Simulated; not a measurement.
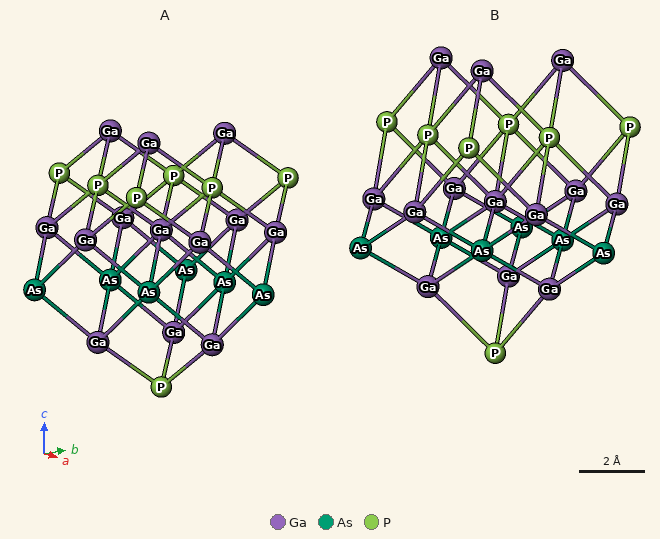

Two geometries of crystalline Ga₂AsP (built on the Ca2NCl-166 type type), drawn at one scale. One is the start of a relaxation, the other its converged end. A ball-and-stick model of the atoms within 5.0 Å of the atom that moves most (axes of the conventional cell (3 times the calculation's cell)), seen slightly off an axis. Lengths and directions refer to the drawn axes.

Level of theory: DFT, PBEsol, plane waves, PAW. Settings: plane-wave cutoff 420 eV; k-point mesh 6 × 6 × 6; occupations fermi dirac; smearing width 0.03 eV; no spin polarisation; cell and atoms relaxed; force threshold 0.01 eV/Å; at most 120 steps.

Which one is relaxed?

Answer. Structure A is the relaxed one. Over 6 accepted moves (7 points after the start) the energy falls by 440 meV per atom. The largest force component goes from 2.1 to 0.0014 eV/Å. Pressure: −4.93 GPa at the start and −0.01 GPa at the end. The SCF was repeated once at an unchanged geometry on a basis and grid sized afresh for the cell, which shifted the energy by 0.7 meV per atom at most. The largest moves relative to the cell, 0.52 Å, are those of Ga atoms. As and P stay in place. Cell: a = b 3.806 → 3.580 Å (−5.9 %), c 20.527 → 18.965 Å (−7.6 %). Volume −18.3 %. Some distances before and after: Ga–P 3.070 → 2.530 Å, As–Ga 2.542 → 2.677 Å. Bond angles that change, for instance: As–Ga–As 97.0° → 83.9°, Ga–As–Ga 83.0° → 96.1°, Ga–As–Ga 97.0° → 83.9°. The space group stays R-3m (No. 166). The run took 13 s on 2 threads of AMD EPYC 7R13 Processor (Zen 3) (shared host), peak memory 0.58 GiB.
